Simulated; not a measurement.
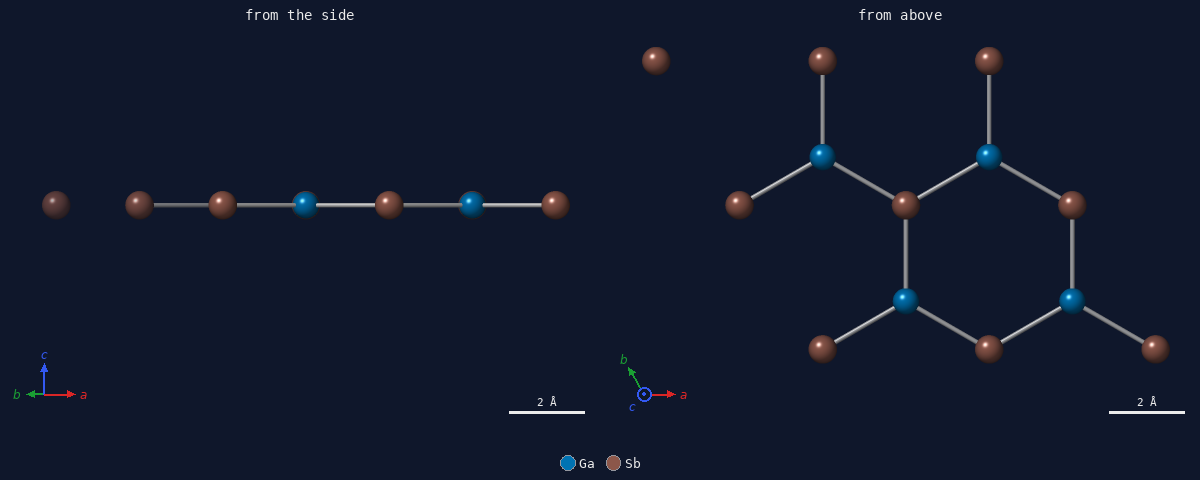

A ball-and-stick picture of a periodic sheet, seen from the side and from above. The surface normal points up in side views; the vacuum is left out. 2×2 cells are drawn in the plane, with atoms at the edges repeated.

The cell holds 1 Ga, 1 Sb.

> How is each face terminated?

The top face ends in Ga and Sb, the bottom face in Ga and Sb. The two faces are alike.

> Give the thickness from the bottom atom to the top atom.

About 0.0 Å from the lowest to the highest atom.

> Give the coordination of the atoms.

The coordination shell of Ga holds three Sb in a trigonal planar arrangement at about 2.6 Å. Sb bonds to three Ga in a trigonal planar arrangement at about 2.6 Å. The contacts within bonding distance build GaSb layers parallel to the surface.

The cell started as a random cell made by a generator, so it need not be a real form of the compound. It is drawn as it came out of a relaxation with the program, DFT PBE, scalar-relativistic, plane waves, PAW.

Timing: the PBE cell relaxation behind this (2 atoms in its input) took 3.4 min on one thread of Intel Xeon at 2.7 GHz, with a peak memory of 0.59 GiB. The host was shared, so the time is rough. The program was a development build.
